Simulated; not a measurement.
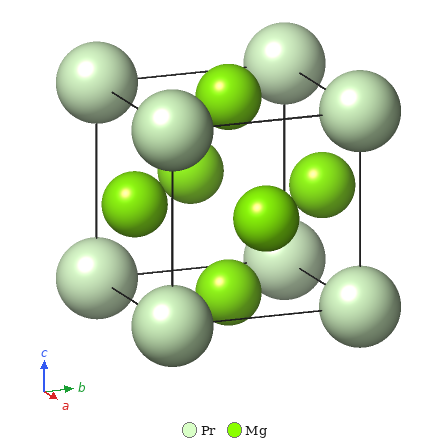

The crystal in a spheres-only representation, seen slightly off an axis. Thin lines show the simulation cell, with boundary atoms drawn in all their periodic places.

```
CELL_PARAMETERS angstrom
4.72563 0.00000 0.00000
0.00000 4.72563 0.00000
0.00000 0.00000 4.72563
ATOMIC_POSITIONS crystal
Pr 0.00000 0.00000 0.00000
Mg 0.50000 0.50000 0.00000
Mg 0.50000 0.00000 0.50000
Mg 0.00000 0.50000 0.50000
```

Computed with DFT PBE, scalar-relativistic, plane waves, PAW. Settings: a 420 eV plane-wave basis, k-points on a 10×10×10 grid, Gaussian smearing of 0.1 eV, no spin polarisation (a spin-restricted run, not always the ground state).

How charged are the atoms, by the Bader scheme?

Pr +0.37 e; Mg -0.12 e.

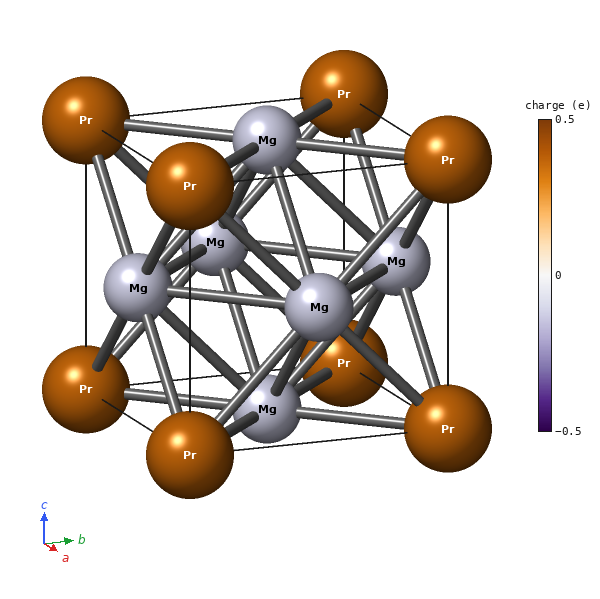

The atoms coloured by those charges.

Source of the structure: a structure type filled with these elements by a generator (whether the compound takes this form wasn't checked). Earlier steps of the study, as a rule a relaxation of our own, may have changed the cell and positions, so they can lie some per cent off the listed ones. A calculation with the program used it as input.

Run time: the PBE single point behind this (4 atoms in its input) needed 28 s (wall time) on one thread of Intel Xeon Platinum 8375C (Ice Lake), with a peak memory of 0.49 GiB. The command was `dft run input.yaml --threads 1 --pin off --max-ram 3072MiB --backend cpu --events-out ev --progress --plain --runs-dir out`. The host was shared, so the time is rough. The program was a development build.
